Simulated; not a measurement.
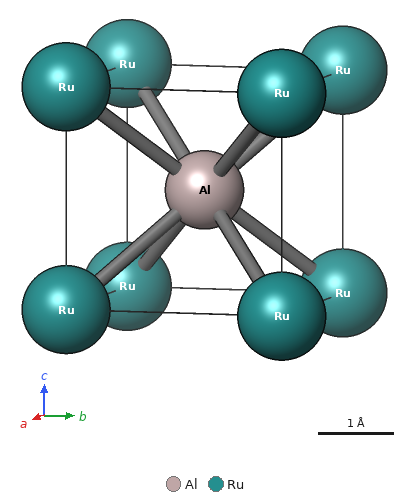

Lattice vibrations of solid AlRu (a generated structure), at the zone centre. The picture is a ball-and-stick view of the cell of the calculation, seen slightly off an axis.

Level of theory: DFT PBE, scalar-relativistic, plane waves, PAW.

Input
```yaml
crystal:
  lattice:
    - [3.005939735, 0.0, 0.0]
    - [0.0, 3.005939735, 0.0]
    - [0.0, 0.0, 3.005939735]
  atoms:
    - { symbol: Al, position: [0.5, 0.5, 0.5] }
    - { symbol: Ru, position: [0.0, 0.0, 0.0] }
basis:
  ecutwfc: 420
kpoints:
  mp_grid: { grid: [18, 18, 18] }
hamiltonian:
  xc: pbe
scf:
  occupations: { method: fermi_dirac, width: 0.15 }
output:
  eigenvalues: true
phonons:
  method: dfpt
  eigenvectors: true
```

Command:
```bash
dft run input.yaml --threads 1 --pin off --max-ram 2048MiB --backend cpu --events-out ev --progress --plain --runs-dir out
```

The frequencies depend somewhat on the k-mesh and the smearing.

**List the optical modes.**

The calculation's cell holds 2 atoms, so there are 3 optical modes, in 1 level. The optical modes span T₁u. No level is unstable.

| level | symmetry | frequency (cm⁻¹) | activity |
| --- | --- | --- | --- |
| 1 | T₁u | 306 | infrared-active |

In this calculation the crystal has no gap, so free carriers would screen its infrared response.

The modes drawn as arrows (one member of each degenerate set):

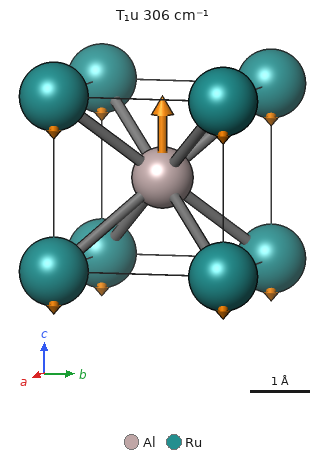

The PBE phonon run behind this took 61 s of wall time on one thread of Arm Neoverse V1, with a peak memory of 0.83 GiB. The host was shared, so the time is rough. The program was a development build.
